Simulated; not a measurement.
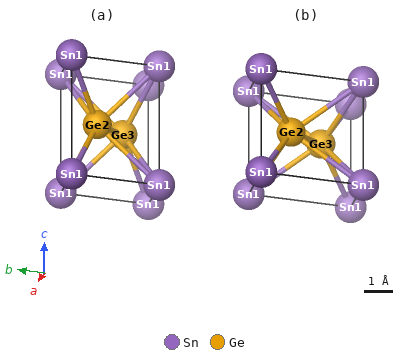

The structure of crystalline SnGe2 (a generated structure, set up in P6/mmm) (coarse preliminary run) before (left) and after (right) a relaxation, at one scale.

A ball-and-stick model of the cell of the calculation, seen from a free direction.

Method: DFT PBE, scalar-relativistic, plane waves, PAW. Set-up: plane-wave cutoff 420 eV; k-point mesh 6 × 6 × 4; occupations gaussian; smearing width 0.1 eV; no spin polarisation; cell and atoms relaxed; force threshold 0.04 eV/Å; at most 70 steps.

Question: Describe what moved and what it gained.

Answer: No atom moves by more than 0.005 Å relative to the cell. The drawn cell changes as follows: a = b 3.946 → 4.592 Å (+16.4 %), c 4.410 → 3.828 Å (−13.2 %); the volume changes by +17.5 %. Near-neighbour distances that change, for instance: Ge2–Ge3 2.278 → 2.651 Å, Sn1–Ge2 3.171 → 3.270 Å. The space group stays P6/mmm (No. 191). The energy falls by 386 meV per atom in 11 accepted moves (15 points after the start). All forces vanish by symmetry, so only the cell relaxes. Pressure: 20.06 GPa at the start and −0.09 GPa at the end. The line search rejected the trial steps at points 12, 13 of the run, counted from 0. At 2 points the geometry stayed and the basis and grid were re-selected for the new cell (energy shift of 8.1 meV per atom at most each time).

The PBE cell relaxation behind this (3 atoms in its input) took 73 s (wall time) on one thread of Intel Xeon at 2.5 GHz (Skylake/Cascade Lake), with a peak memory of 0.39 GiB. Command: `dft run input.yaml --threads 1 --pin off --max-ram 2560MiB --backend cpu --events-out ev --progress --plain --runs-dir out`. The host was shared, so the time is rough. The program was a development build.
